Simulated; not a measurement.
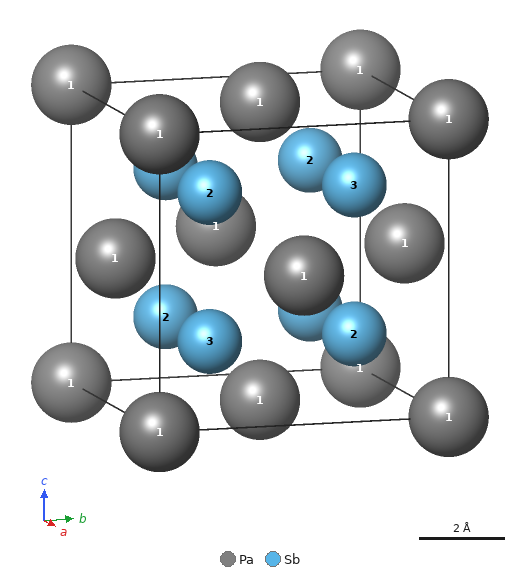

This is a crystal of PaSb2 (built on the fluorite type). A spheres-only model of the conventional cell (4 times the calculation's cell), seen slightly off an axis. Lengths and directions refer to the drawn axes.

Computed with DFT PBEsol, scalar-relativistic, plane waves, PAW. Settings: plane-wave cutoff 420 eV; k-point mesh 8 × 8 × 8; occupations gaussian; smearing width 0.05 eV; collinear spin.

Now this is done to it. The cell is strained by −2.0 % along c and none across it (volume −2.0 %), the atoms keeping their fractional coordinates. No relaxation follows.

Input
```yaml
crystal:
  lattice:
    - [0.0, 3.5755279782, 3.5040174186]
    - [3.5755279782, 0.0, 3.5040174186]
    - [3.5755279782, 3.5755279782, 0.0]
  atoms:
    - { symbol: Pa, position: [0.0, 0.0, 0.0], spin: 0.05 }
    - { symbol: Sb, position: [0.25, 0.25, 0.25] }
    - { symbol: Sb, position: [0.75, 0.75, 0.75] }
basis:
  ecutwfc: 420
  ecutrho_ratio: 4
kpoints:
  mp_grid: { grid: [8, 8, 8] }
hamiltonian:
  xc: pbesol
scf:
  occupations: { method: gaussian, width: 0.05 }
output:
  forces: true
  stress: true
  eigenvalues: true
  populations: true
magnetization:
  spin_polarized: true
```

Launched with:
```bash
dft run input.yaml --threads 4 --pin off --max-ram 4096MiB --backend cpu --events-out ev --progress --plain --runs-dir out
```

Question: Predict the response.

Answer: Near-neighbour distances before and after: Pa–Sb 3.096 → 3.076 Å. The space group (tolerance 0.01 Å) goes from Fm-3m (No. 225) to I4/mmm (No. 139). The energy changes by less than 1 meV per atom. The pressure goes from 0.0 to 1.5 GPa. The principal stresses (compression positive) are 0.0 GPa along c and 2.2 GPa across it. All forces vanish by symmetry.

Drawn alike, the variant:

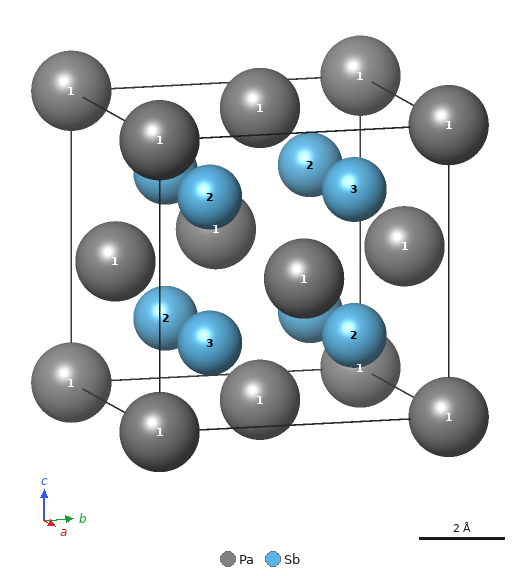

Of two timed runs behind this (PBEsol single point; inputs of 3 atoms), the shorter took 4.9 s of wall time and the longer 8.8 s, on 4 threads of Arm Neoverse V1. The hosts were shared, and the program was a development build.
